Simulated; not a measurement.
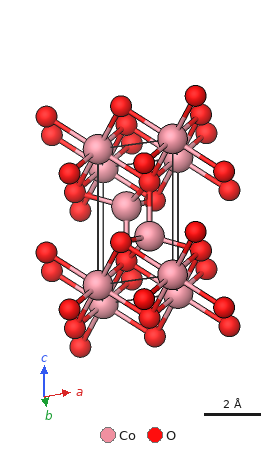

This is the input geometry for a relaxation of a crystal of Co3O2 (built on the A-type sesquioxide_164 type) (coarse preliminary run). The picture is a ball-and-stick view of the cell of the calculation, seen from a free direction.

Case: anti-A-type sesquioxide type (P-3m1, No. 164).

These are results of an electronic-structure code, DFT PBE, scalar-relativistic, plane waves, PAW, not measurements.

The input:
```yaml
crystal:
  lattice:
    - [3.2007247426, 0.0, 0.0]
    - [-1.6003623713, 2.7719089376, 0.0]
    - [0.0, 0.0, 4.9798077848]
  atoms:
    - { symbol: Co, position: [0.0, 0.0, 0.0], spin: 2.36 }
    - { symbol: Co, position: [0.3333333333, 0.6666666667, 0.645], spin: 2.23 }
    - { symbol: Co, position: [0.6666666667, 0.3333333333, 0.355], spin: 2.23 }
    - { symbol: O, position: [0.3333333333, 0.6666666667, 0.245], spin: 0.38 }
    - { symbol: O, position: [0.6666666667, 0.3333333333, 0.755], spin: 0.38 }
basis:
  ecutwfc: 420
kpoints:
  mp_grid: { grid: [6, 6, 4] }
hamiltonian:
  xc: pbe
scf:
  occupations: { method: gaussian, width: 0.1 }
  lower_state_search: "off"
output:
  forces: true
  stress: true
  eigenvalues: true
  populations: true
magnetization:
  spin_polarized: true
relax:
  adjacent_minimum: "off"
  f_tol: 0.04
  max_steps: 70
  cell: { stress_tol: 0.4 }
```

Command:
```bash
dft run input.yaml --threads 1 --pin off --max-ram 2560MiB --backend cpu --events-out ev --progress --plain --runs-dir out
```

> Predict the outcome.

The energy falls by 571 meV per atom in 20 accepted moves (25 points after the start). The largest force component goes from 1.6 to 0.00076 eV/Å. The pressure goes from 40.44 to 0.01 GPa. The line search rejected the trial step at point 9 of the run, counted from 0. At 4 points the geometry stayed and the basis and grid were re-selected for the new cell (energy shift of 64.7 meV per atom at most each time). The largest moves relative to the cell, 0.42 Å, are those of O4 and O5. O5 goes along +c. Largest moves by element: O 0.42 Å, Co 0.13 Å. The volume changes by +9.7 %, with a = b 3.201 → 2.756 Å (−13.9 %), c 4.980 → 7.364 Å (+47.9 %). Among the contacts that change: Co2–O4 1.992 → 3.236 Å, Co2–O5 1.927 → 2.089 Å, Co2–Co3 2.345 → 2.464 Å, Co1–O4 2.214 → 2.111 Å. Near contacts open: Co2–O4 (1.99 → 3.24 Å), Co3–O5 (1.99 → 3.24 Å). Bond angles that change, for instance: O5–Co2–O5 112.3° → 82.5°, Co2–O5–Co2 112.3° → 82.5°, Co1–O5–Co2 75.9° → 98.0°. The space group stays P-3m1 (No. 164).

Final geometry:

```
Co O
1.0
     2.75618    0.00000    0.00000
    -1.37809    2.38692    0.00000
     0.00000    0.00000    7.36426
Co O
3 2
Direct
  0.00000 0.00000 0.00000
  0.33333 0.66667 0.62776
  0.66667 0.33333 0.37224
  0.33333 0.66667 0.18841
  0.66667 0.33333 0.81159
```

The end point in the same view:

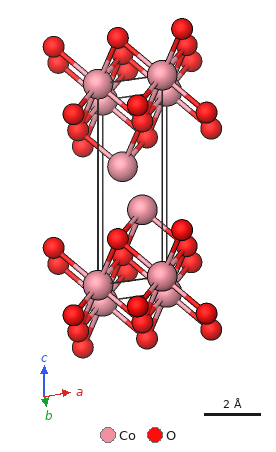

Run time: the PBE cell relaxation behind this (5 atoms in its input) took 97 s of wall time on one thread of Intel Xeon 6975P-C (Granite Rapids), with a peak memory of 0.43 GiB. The host was shared, so the time is rough. The program was a development build.
